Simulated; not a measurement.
## Electronic structure of ThN in real space

The calculation's input:

```
crystal:
  lattice:
    - [3.7135029296, 0.0, 0.0]
    - [0.0, 3.7135029296, 0.0]
    - [0.0, 0.0, 5.956425463]
  atoms:
    - { symbol: Th, position: [0.0, 0.5, 0.0] }
    - { symbol: Th, position: [0.5, 0.0, 0.5033577185] }
    - { symbol: "N", position: [0.0, 0.0, 0.25] }
    - { symbol: "N", position: [0.0, 0.0, 0.75] }
basis:
  ecutwfc: 420
  ecutrho_ratio: 4
kpoints:
  mp_grid: { grid: [8, 8, 6] }
hamiltonian:
  xc: pbesol
scf:
  occupations: { method: gaussian, width: 0.05 }
output:
  forces: true
  stress: true
  eigenvalues: true
  write_density: true
  write_potential: true
  elf: true
  volumetric_format: npy
```

Launched as:

```sh
dft run input.yaml --threads 4 --pin off --max-ram 4096MiB --backend cpu --events-out ev --progress --plain --runs-dir out
```

Below, planes, directions and counts refer to the standardised cell (a = 3.71 Å, b = 3.71 Å, c = 5.96 Å, α = 90.00°, β = 90.00°, γ = 90.00°).

Space group Pmm2; started from the PtS prototype, which need not be the ambient phase; changed on purpose from its base cell (atom 2 (Th) moved 0.02 A along z).

Computed with DFT PBEsol, scalar-relativistic, plane waves, PAW.

Core electrons are frozen (PAW), and the valence fields are smoothed inside the atomic spheres.

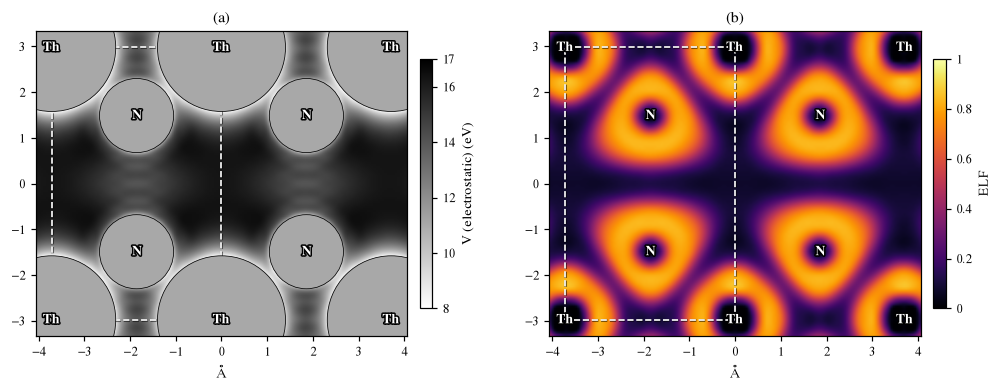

Figure 1. (a) electrostatic potential (local pseudopotential plus Hartree) felt by an electron; (b) electron localisation function on the (100) plane of the standardised cell. Grey discs cover the atomic cores in the potential map.

> What does the map show?

The section cuts through Th and N sites. Th–N (2.38 Å): the ELF peaks at about 0.80 in the valence shell of N, 0.6 Å from its nucleus, and drops to about 0.30 between the two atoms. The features right at Th lie inside the PAW spheres, where the map follows smoothed inner orbitals and isn't to be read closely. Outside the cores the potential energy rises away from the atoms and is highest about 1.3 Å from the nearest atoms; its zero is arbitrary.

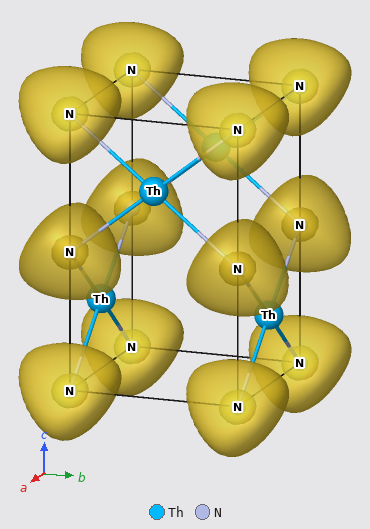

Figure 2. Isosurface of the electron localisation function at 0.6 (yellow), seen slightly off an axis. Core shells and regions of very low density are left out. Sticks mark near contacts.

> What do the ELF domains correspond to?

At this value the surface marks out two regions wrapped around N (the valence shell of each), counted in one cell of 4 atoms. Regions shared between cells count once.


Th–N (2.37 Å): the ELF peaks at about 0.80 in the valence shell of N, 0.6 Å from its nucleus, and drops to about 0.30 between the two atoms.

> Metal or insulator at this level of theory?

It has no gap at the Fermi level in this calculation.

The PBEsol single point behind this (4 atoms in its input) took 11 s (wall time) on 4 threads of Arm Neoverse N1, with a peak memory of 0.5 GiB. The host was shared with other jobs. The program was a development build.
